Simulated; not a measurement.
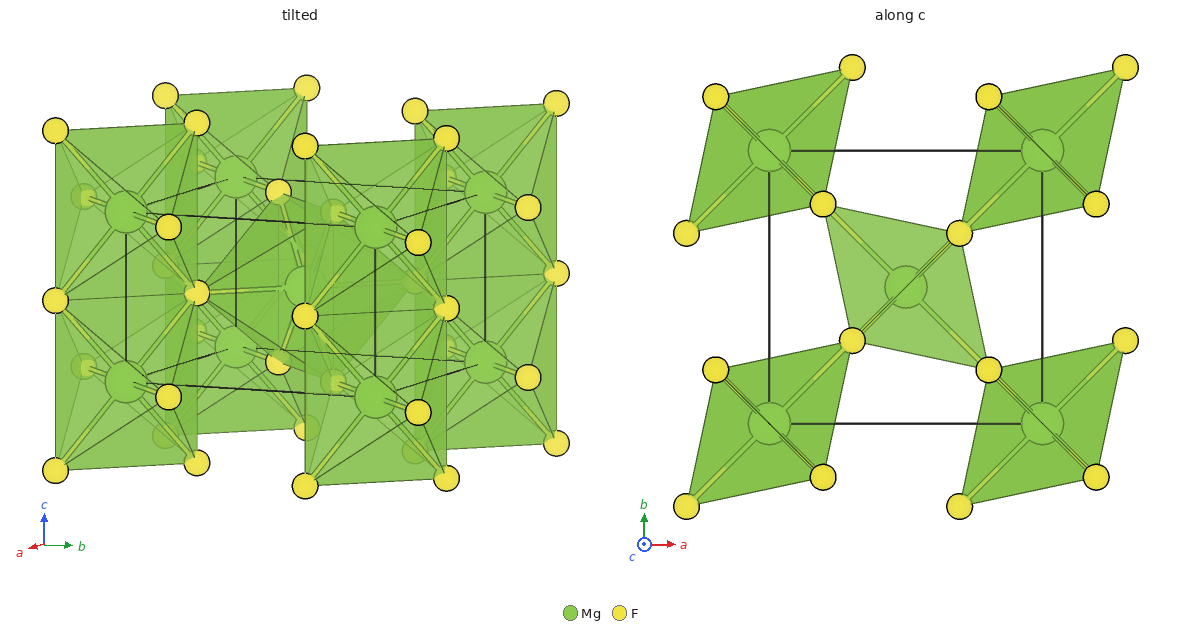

Shown here is a polyhedral view of the crystal, taken slightly off an axis and along the c axis. The frame is the conventional unit cell; atoms at its boundary are shown with their periodic copies. Some neighbours outside the box are added.

MgF$_{2}$, rutile, space group P4_2/mnm (No. 136), a = 4.761 Å, b = 4.761 Å, c = 2.995 Å, α = 90.00°, β = 90.00°, γ = 90.00°. The structure comes from a structure type filled with these elements by a generator (whether the compound takes this form wasn't checked). The cell was then strained or its atoms displaced on purpose. It went into a calculation with the program.

This one geometry was computed with an electronic-structure code (DFT, plane waves, PAW) at three levels of theory: PBE, r2SCAN and HSE06. It was relaxed with r2SCAN and then strained.

Which level gives the highest pressure at this volume, and what does that say about its equilibrium volume?

Answer. Highest: PBE (1.1 GPa), which points to the largest equilibrium volume. Lowest, with the smallest volume: r2SCAN (-3.5 GPa). Levels within 0.5 GPa of each other can't be told apart.

How does the band gap change with the level of theory?

Answer. PBE: a gap of 6.93 eV, direct; r2SCAN: a gap of 7.84 eV, direct; HSE06: a gap of 9.23 eV, direct.

Collect the results in a table.

Answer.
| level | cutoff (eV) | k-mesh of the run's cell | gap (eV) | pressure (GPa) |
| --- | --- | --- | --- | --- |
| PBE | 420 | 6×6×8 | 6.93 | 1.1 |
| r2SCAN | 500 | 6×6×8 | 7.84 | -3.5 |
| HSE06 | 420 | 4×4×6 | 9.23 | -2.5 |

Gaps are taken on the k-mesh or band path of each run.

Wall-clock times with 6 atoms in the input: PBE single point, 2.3 s on 2 threads; r2SCAN single point, 4.7 s on 2 threads; HSE06 single point, 17 s on one NVIDIA H100 GPU, with 2 threads. They ran on 2 threads of AMD EPYC 7R13 (Zen 3), plus one NVIDIA H100 GPU for one of the runs. The times give a sense of scale, and aren't a controlled comparison. The hosts were shared with other jobs. The program was a development build.
